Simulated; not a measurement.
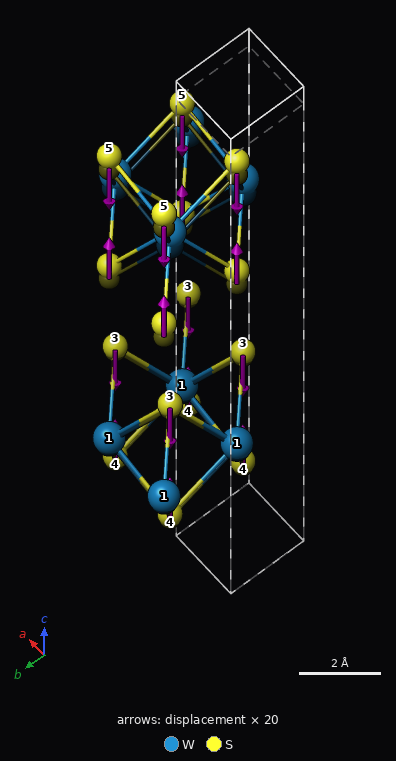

Crystalline WS2 (built on the 2H (MoS2) bulk type), drawn pale, and a changed version of it, drawn solid. The purple arrows show how the atoms are displaced (without the part that the change of the cell carries along), magnified 20 times. Besides, the cell is strained by +4.0 % along c and none across it (volume +4.0 %). A ball-and-stick model of the cell of the calculation, repeated 2 × 2 × 1 with one cell outlined, seen from a free direction.

Level of theory: DFT, r2SCAN, plane waves, PAW. Settings: plane-wave cutoff 500 eV; k-point mesh 12 × 12 × 2; occupations fixed; no spin polarisation.

Question: Describe the displacements and the computed response.

Answer: The S atoms are displaced by 0.06 Å relative to the cell. No relaxation follows. Energy change: −3.5 meV per atom. Pressure: 1.2 GPa before, 0.6 GPa after. The principal stresses (compression positive) are −0.3 GPa along c and 1.0 GPa across it. The largest forces, 0.048 eV/Å, act on 4 S atoms of the calculation's cell. The band gap: 1.15 eV before, 1.35 eV after. The space group stays P6_3/mmc (No. 194).

Limits of the set-up: without a dispersion correction the spacing of layers or molecules that only dispersion holds together is unreliable.

Of two timed runs behind this (r2SCAN single point; inputs of 6 atoms), the shorter took 6.5 s of wall time and the longer 6.6 s, on 2 threads of AMD EPYC 7R13 (Zen 3). Launch command: `dft run input.yaml --threads 2 --pin off --max-ram 28569MiB --backend cpu --events-out ev --progress --plain --runs-dir out`. The hosts were shared, so the times are rough. The program was a development build.
